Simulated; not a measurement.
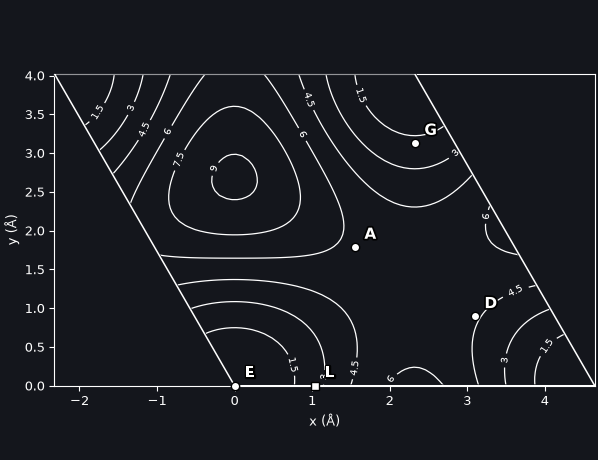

A bilayer of two InSb sheets of the honeycomb type (4 atoms in the cell). The upper layer of a bilayer is slid over the lower one; relaxed at each slide: nothing; the origin of the map has Sb4 above In1; the distance between the facing planes is held at 3.85 Å. Places are given modulo a cell vector. The map is drawn in real space over the plane of the slide. The grid has 9 × 9 points; 19 points were computed and 62 follow by symmetry. Energies: meV/Å², counted from the lowest grid point. At a held distance the lowest stacking need not be the one that binds best once the distance relaxes. Computed with an electronic-structure code, DFT PBE+D3(BJ), scalar-relativistic, plane waves, PAW. Settings: cutoff 420 eV, k-mesh 6×6×1, gaussian smearing 0.05 eV, no spin polarisation.

The picture shows contour lines labelled in meV/Å², the outline of one cell of the plane, lettered points. Between grid points the surface is interpolated.

**Is G the lowest point of the computed grid?**

No. G lies 1.8 meV/Å² above the lowest grid point, which is at (0/9, 0/9) of the cell vectors.

**What kind of point is each of D, E, G, L: minimum, saddle, maximum or slope?**

D: on a slope; E: minimum; G: on a slope; L: on a slope. (In these two coordinates alone; a stationary point may lie a little off the grid point.)

**Rank the lettered points by energy, lowest first.**

E (0.0 meV/Å²), G (1.8 meV/Å²), L (2.5 meV/Å²), D (4.7 meV/Å²), A (5.7 meV/Å²).

PAW datasets: the set soft_1.

Run time: the run behind this (4 atoms in its input) took 5.7 min (wall time) on one thread of Arm Neoverse V2. The command was `dft run input.yaml --threads 1 --pin off --max-ram 3072MiB --backend cpu --events-out ev --progress --plain --runs-dir out`. The host was shared, so the time is rough. The program was a development build.
